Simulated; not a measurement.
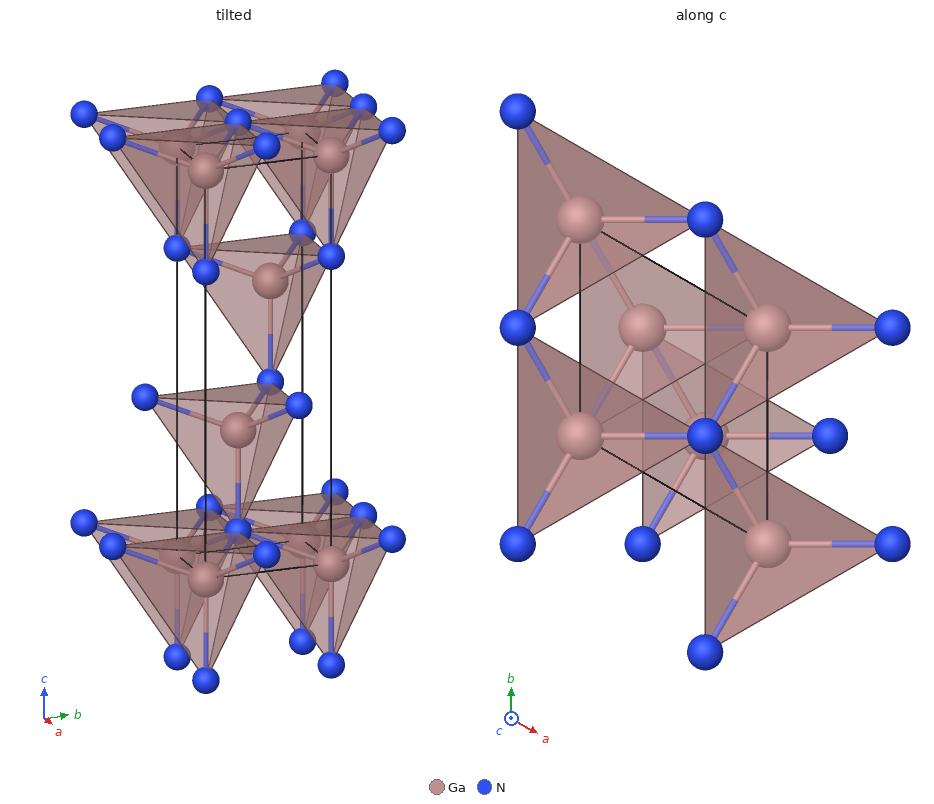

A polyhedral rendering, viewed slightly off an axis and along the c axis. The box is the conventional unit cell; atoms on or close to its faces, edges and corners are drawn wherever they repeat. A few atoms beyond the faces are included.

GaN, space group R3m (No. 160), a = 3.117 Å, b = 3.117 Å, c = 7.860 Å, α = 90.00°, β = 90.00°, γ = 120.00°. It goes back to a structure type filled with these elements by a generator (whether the compound takes this form wasn't checked). The cell was then strained or its atoms displaced on purpose. The program was used for an electronic-structure calculation on it.

This one geometry was computed with an electronic-structure code (DFT, plane waves, PAW) at four levels of theory: HSE06, r2SCAN with spin-orbit coupling, r2SCAN and PBE. It was relaxed with r2SCAN and then strained.

Q: Which level gives the highest pressure at this volume, and what does that say about its equilibrium volume?

A: Highest: PBE (12.9 GPa), which points to the largest equilibrium volume. Lowest, with the smallest volume: HSE06 (6.6 GPa), r2SCAN with spin-orbit coupling (6.6 GPa) and r2SCAN (6.6 GPa). Levels within 0.5 GPa of each other can't be told apart.

Q: How does the band gap change with the level of theory?

A: PBE: a gap of 1.86 eV, direct; r2SCAN with spin-orbit coupling: a gap of 2.28 eV, direct; r2SCAN: a gap of 2.28 eV, direct; HSE06: a gap of 3.14 eV, direct.

Q: Collect the results in a table.

A:
| level | cutoff (eV) | k-mesh of the run's cell | gap (eV) | pressure (GPa) |
| --- | --- | --- | --- | --- |
| HSE06 | 420 | 6×6×6 | 3.14 | 6.6 |
| r2SCAN with spin-orbit coupling | 500 | 10×10×10 | 2.28 | 6.6 |
| r2SCAN | 500 | 10×10×10 | 2.28 | 6.6 |
| PBE | 420 | 10×10×10 | 1.86 | 12.9 |

Gaps are taken on the k-mesh, the band path or extra points of each run.

Timing: 4 timed runs behind this (inputs of 2 atoms) needed 1.5 to 13 s of wall time each, on 2 threads of AMD EPYC 7R13 (Zen 3), plus one NVIDIA H100 GPU for 2 of the runs. For example: PBE single point, 1.5 s on 2 threads; r2SCAN single point, 3.1 s on 2 threads; HSE06 single point, 13 s on one NVIDIA H100 GPU, with 2 threads. The times give a sense of scale, and aren't a controlled comparison. The hosts were shared, so the times are rough. The program was a development build.
